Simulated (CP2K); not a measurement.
Input

```
&GLOBAL
  PROJECT sno_scf
  RUN_TYPE ENERGY_FORCE
  PRINT_LEVEL LOW
&END GLOBAL
&FORCE_EVAL
  METHOD QS
  STRESS_TENSOR ANALYTICAL
  &DFT
    BASIS_SET_FILE_NAME BASIS_MOLOPT_UZH
    POTENTIAL_FILE_NAME POTENTIAL_UZH
    &MGRID
      CUTOFF 600
      REL_CUTOFF 60
      NGRIDS 4
    &END MGRID
    &QS
      METHOD GPW
      EPS_DEFAULT 1.0E-10
    &END QS
    &KPOINTS
      SCHEME MONKHORST-PACK 9 9 9
      GAMMA_CENTERED T
      SYMMETRY T
      SYMMETRY_BACKEND SPGLIB
    &END KPOINTS
    &SCF
      SCF_GUESS ATOMIC
      EPS_SCF 1.0E-6
      MAX_SCF 100
      ADDED_MOS 10
      CHOLESKY OFF
      EPS_EIGVAL 1.0E-7
      &DIAGONALIZATION ON
        ALGORITHM STANDARD
      &END DIAGONALIZATION
      &MIXING ON
        METHOD BROYDEN_MIXING
        ALPHA 0.4
        BETA 1.5
        NBUFFER 8
      &END MIXING
      &SMEAR ON
        METHOD FERMI_DIRAC
        ELECTRONIC_TEMPERATURE [K] 580.226
      &END SMEAR
    &END SCF
    &XC
      &XC_FUNCTIONAL
        &GGA_X_PBE
        &END GGA_X_PBE
        &GGA_C_PBE
        &END GGA_C_PBE
      &END XC_FUNCTIONAL
    &END XC
    &PRINT
      &KPOINTS ON
      &END KPOINTS
      &MULLIKEN ON
      &END MULLIKEN
      &MO ON
        ENERGIES T
        OCCUPATION_NUMBERS T
        &EACH
          QS_SCF 0
        &END EACH
        ADD_LAST NUMERIC
      &END MO
      &LOWDIN ON
      &END LOWDIN
      &HIRSHFELD ON
        SHAPE_FUNCTION DENSITY
      &END HIRSHFELD
      &E_DENSITY_CUBE ON
        STRIDE 2
      &END E_DENSITY_CUBE
      &V_HARTREE_CUBE ON
        STRIDE 2
      &END V_HARTREE_CUBE
      &ELF_CUBE ON
        STRIDE 2
      &END ELF_CUBE
    &END PRINT
  &END DFT
  &SUBSYS
    &CELL
      A 3.1319300000 0.0000000000 0.0000000000
      B 0.0000000000 3.1319300000 0.0000000000
      C 0.0000000000 0.0000000000 3.1319300000
      PERIODIC XYZ
    &END CELL
    &COORD
      Sn  0.0000000000 0.0000000000 0.0000000000
      O   1.5659650000 1.5659650000 1.5659650000
    &END COORD
    &KIND Sn
      BASIS_SET TZVP-MOLOPT-PBE-GTH-q4
      POTENTIAL GTH-PBE-q4
    &END KIND
    &KIND O
      BASIS_SET TZVP-MOLOPT-PBE-GTH-q6
      POTENTIAL GTH-PBE-q6
    &END KIND
    &PRINT
      &ATOMIC_COORDINATES ON
      &END ATOMIC_COORDINATES
      &CELL ON
      &END CELL
    &END PRINT
  &END SUBSYS
  &PRINT
    &FORCES ON
    &END FORCES
    &STRESS_TENSOR ON
    &END STRESS_TENSOR
  &END PRINT
&END FORCE_EVAL
```

Run with:

```sh
OMP_NUM_THREADS=1 cp2k.psmp -i sno_scf.inp -o sno_scf.out
```

Below, planes, directions and counts refer to the conventional cell (a = 3.13 Å, b = 3.13 Å, c = 3.13 Å, α = 90.00°, β = 90.00°, γ = 90.00°).

Space group Pm-3m; a generated structure, not necessarily the stable one; computed pressure about 2 GPa in this cell.

The calculation used CP2K, Kohn-Sham DFT of a periodic cell, PBE, GTH-PBE with UZH-TZVP basis.

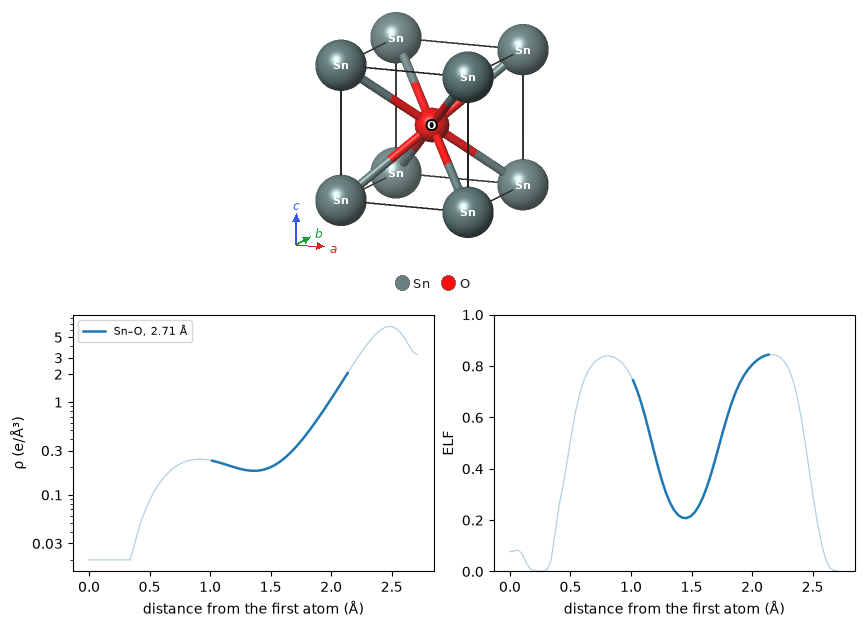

SnO. Valence charge density (pseudo) and electron localisation function along straight lines between neighbouring atoms. Thin, pale parts lie inside the atomic spheres. The structure is drawn too.

Core electrons are replaced by pseudopotentials, and the valence fields are smoothed inside the atomic spheres.

Question: What can be read from the curves?

Answer: Sn–O (2.71 Å): ρ is about 0.18 e/Å³ halfway; the ELF is about 0.25 at the midpoint; no shared electron pair shows on this line.

Time and hardware: the PBE single point behind this (2 atoms in its input) took 18 s of wall time on one thread of Arm Neoverse V2. The host was shared with other jobs, which can slow a run.
